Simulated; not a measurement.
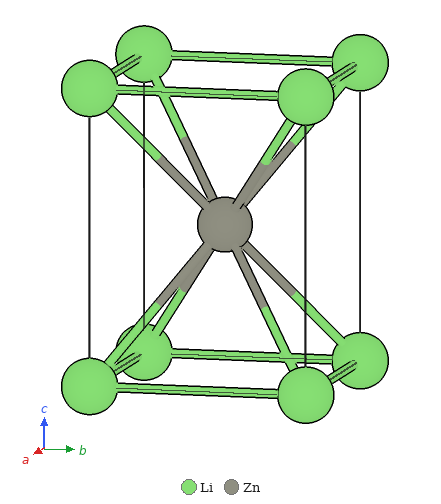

An orthographic ball-and-stick view of the structure, slightly off an axis. Atoms at the boundary of the conventional unit cell (the box) are drawn once for each face, edge or corner they touch. Cell: a = 2.81 Å, b = 2.81 Å, c = 3.81 Å, α = 90.00°, β = 90.00°, γ = 90.00°.

The structure comes from a random cell made by a generator, so it need not be a real form of the compound. Earlier steps of the study, as a rule a relaxation of our own, may have changed the cell and positions, so they can lie some per cent off the listed ones. It was run through an electronic-structure code as a DFT input.

What structure is drawn here?

It has the composition LiZn. Space group: P4/mmm (No. 123). Lattice: primitive tetragonal. This arrangement goes by the name CuAu (L1₀) type. In the cell are 1 Li, 1 Zn, which makes 1 formula unit. Each Li has eight Zn and four Li in a cuboctahedral arrangement (about 2.8 Å to Zn, 2.8 Å to Li). Zn bonds to eight Li and four Zn in a cuboctahedral arrangement (about 2.8 Å to Li, 2.8 Å to Zn). The bonds build a three-dimensional framework.

Computational set-up: DFT PBEsol, scalar-relativistic, plane waves, PAW, a 420 eV plane-wave basis, k-points about 0.12 Å⁻¹ apart, Gaussian smearing of 0.1 eV, no spin polarisation.

What is the band gap, if any?

No gap: in this calculation bands cross the Fermi level.

How are the electrons shared out in a Bader analysis?

Li +0.82 e; Zn -0.82 e.

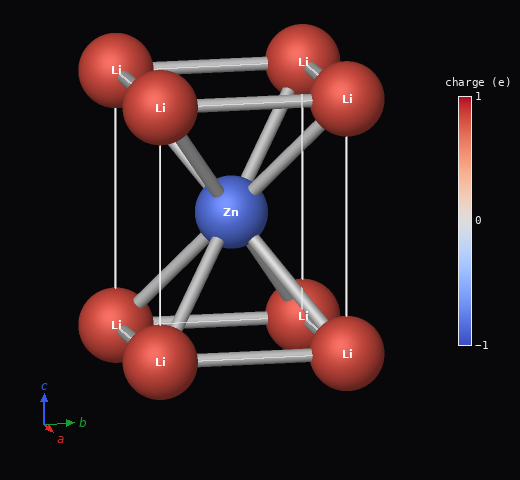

The atoms coloured by those charges. The run's cell of 2 atoms is drawn, so axes and origin can differ from the first picture.

Is this the optimised geometry for these settings?

No. All forces vanish to within 0.01 eV/Å. The pressure is -2.0 GPa, so the cell would contract.

Run time: the PBEsol single point behind this (2 atoms in its input) took 39 s of wall time on one thread of Intel Xeon Platinum 8375C (Ice Lake), with a peak memory of 0.74 GiB. Launch command: `dft run input.yaml --threads 1 --pin off --max-ram 2560MiB --backend cpu --events-out ev --progress --plain --runs-dir out`. The host was shared, and the program was a development build.
